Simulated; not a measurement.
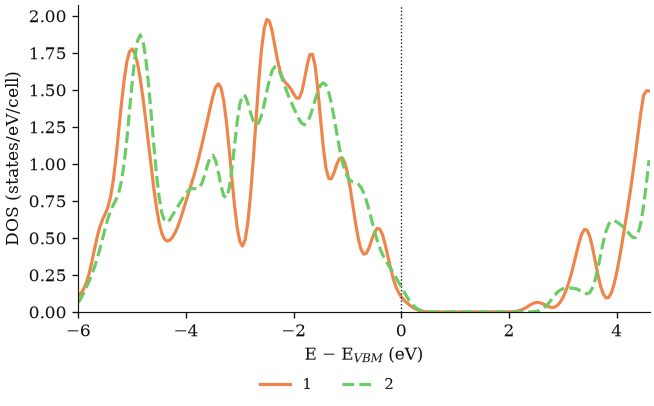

Densities of states of two runs on BeSe, space group F-43m (No. 216), 2 atoms in the cell, each from its own valence-band top, built from the levels of each run's k mesh with Gaussians 0.4 eV wide, which blur the band edges.

Base run: DFT with PBE, PAW plane waves, no spin polarisation, 6×6×6 k mesh, 420 eV cutoff, Fermi-Dirac smearing of 0.01 eV.

The second run changes scf.mixing.algorithm from the default to anderson, scf.mixing.beta from the default to 0.1, scf.mixing.ndim from the default to 2 and kpoints.mp_grid.shift from [0, 0, 0] to [0.5, 0.5, 0.5].

Question: Which curve is the changed run?

Answer: Curve 2. The base run has a gap of 2.53 eV on its mesh; the changed run has a gap of 2.95 eV on its mesh. The shifted mesh leaves out Γ and other symmetric points, so it misses a band edge and overstates the gap. The free energy falls by 2.4 meV an atom.

On the base run: The structure was built from a prototype or by substitution, so it need not be a known phase.

Of two timed runs behind this (inputs of 2 atoms), the shorter took 0.71 s of wall time and the longer 1.2 s, on one thread (processor not recorded). Launch command: `dft run input.yaml --threads 1 --pin off --max-ram 2560MiB --backend cpu --events-out ev --progress --plain --runs-dir out`. The program was a development build.
